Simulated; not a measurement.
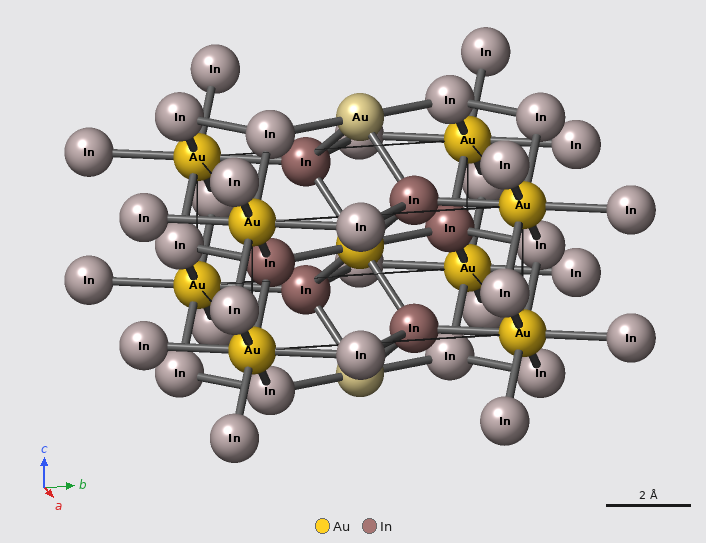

Figure: ball-and-stick view slightly off an axis. One simulation cell is outlined, and atoms on its boundary appear in each equivalent place. Bonded atoms from the next cells complete the picture, in fainter colours.

```
CELL_PARAMETERS angstrom
5.81860 0.00000 0.00000
0.00000 6.62849 0.00000
0.00000 0.00000 3.18217
ATOMIC_POSITIONS crystal
Au 0.00000 0.00000 0.00000
Au 0.50000 0.50000 0.50000
In 0.17000 0.36660 0.00000
In 0.83000 0.63340 0.00000
In 0.67000 0.13340 0.50000
In 0.33000 0.86660 0.50000
```

Theory: DFT, PAW plane waves, r2SCAN. Numerical settings: an energy cutoff of 500 eV, a 6×5×11 k-point grid, Fermi-Dirac smearing of 0.1 eV, no spin polarisation. The pressure of the cell is 20 GPa.

### Predict the Bader charges.

In +0.48 e; Au -0.96 e.

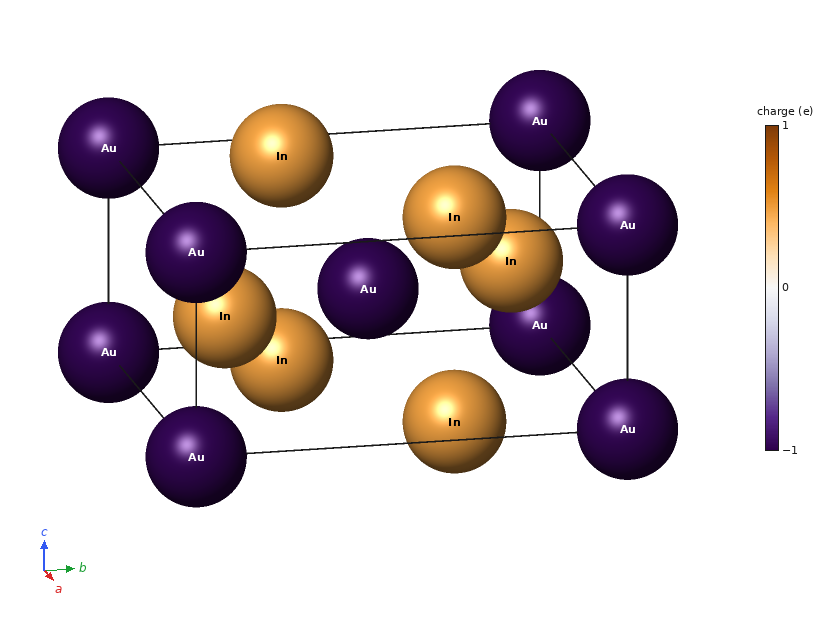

The atoms coloured by those charges.

Origin: a generated cell, made by putting these elements into a known structure type (the compound may or may not exist in this form); unrelaxed. It went into a calculation with the program.

At this level of theory the run's own cell isn't at rest (compressed, at 20 GPa), so its distances can differ from those at equilibrium, the more so the softer the solid.

Run time: the run behind this (6 atoms in its input) took 68 s (wall time) on one thread of AMD EPYC 9R45 (Zen 5), with a peak memory of 0.94 GiB. Launch command: `dft run input.yaml --threads 1 --pin off --max-ram 2560MiB --backend cpu --events-out ev --progress --plain --runs-dir out`. The host was shared with other jobs. The program was a development build.
